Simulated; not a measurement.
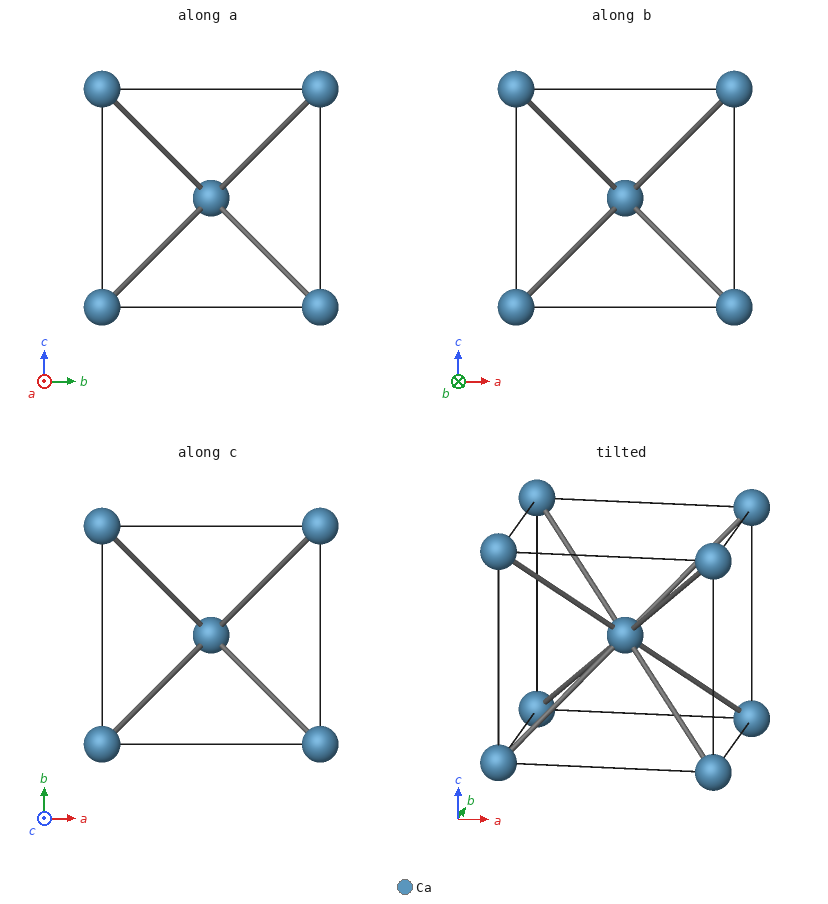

The crystal in a ball-and-stick representation, seen along the a axis, along the b axis, along the c axis and slightly off an axis. Atoms at the boundary of the conventional unit cell (the box) are drawn once for each face, edge or corner they touch.

Lattice parameters: a = 4.4589 Å, b = 4.4589 Å, c = 4.4589 Å, α = 90.000°, β = 90.000°, γ = 90.000°.

### Transcribe the picture into a CIF with its space group and independent sites.

```cif
data_structure
_symmetry_space_group_name_H-M 'I m -3 m'
_symmetry_Int_Tables_number 229
_cell_length_a 4.4589
_cell_length_b 4.4589
_cell_length_c 4.4589
_cell_angle_alpha 90.000
_cell_angle_beta 90.000
_cell_angle_gamma 90.000
_cell_volume 88.65
loop_
_atom_site_label
_atom_site_type_symbol
_atom_site_symmetry_multiplicity
_atom_site_Wyckoff_symbol
_atom_site_fract_x
_atom_site_fract_y
_atom_site_fract_z
_atom_site_occupancy
Ca1 Ca 2 a 0.0000 0.0000 0.0000 1
```

It derives from a structure type filled with this element by a generator (whether the element takes this form wasn't checked). The cell was then set to another volume. An electronic-structure calculation with the program was run on it.

Run time: the HSE06 single point behind this took 8.5 s of wall time on 4 threads (processor not recorded). The program was a development build.
